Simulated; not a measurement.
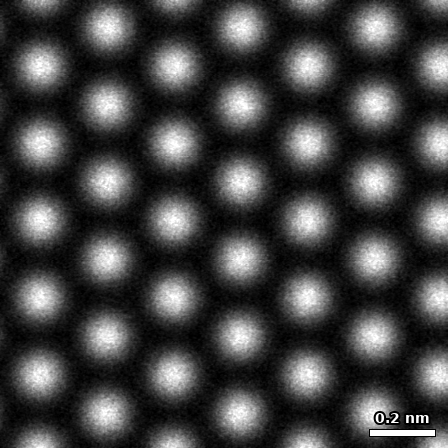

Z-contrast image of a crystal. The image is simulated as a sum over atoms of Z^1.7, blurred by a 1.11 Å probe (no channelling). The probe carries 15 % of its weight in a tail 2.5 times as wide. Shot noise and a slight drift were added.

Measure the repeat of the pattern.

The pattern repeats on a hexagonal net with a repeat of 2.4 Å.

What is the plane group of the image?

p6mm: sixfold points with mirror lines through them.

How many columns does the smallest repeating cell hold, and how many levels of brightness?

1 column in the primitive cell of 5.0 Å², all of one brightness.

The crystal is LiBr (P6_3mc, No. 186) seen along [001]. Structure used: coordinates from a relaxation with DFT PBE, scalar-relativistic, plane waves, PAW; the starting structure was generated, so it need not be a known form of this composition.

Timing: the PBE cell relaxation behind this (12 atoms in its input) needed 69 s on one thread of Arm Neoverse V1, with a peak memory of 0.5 GiB. The host was shared with other jobs. The program was a development build.
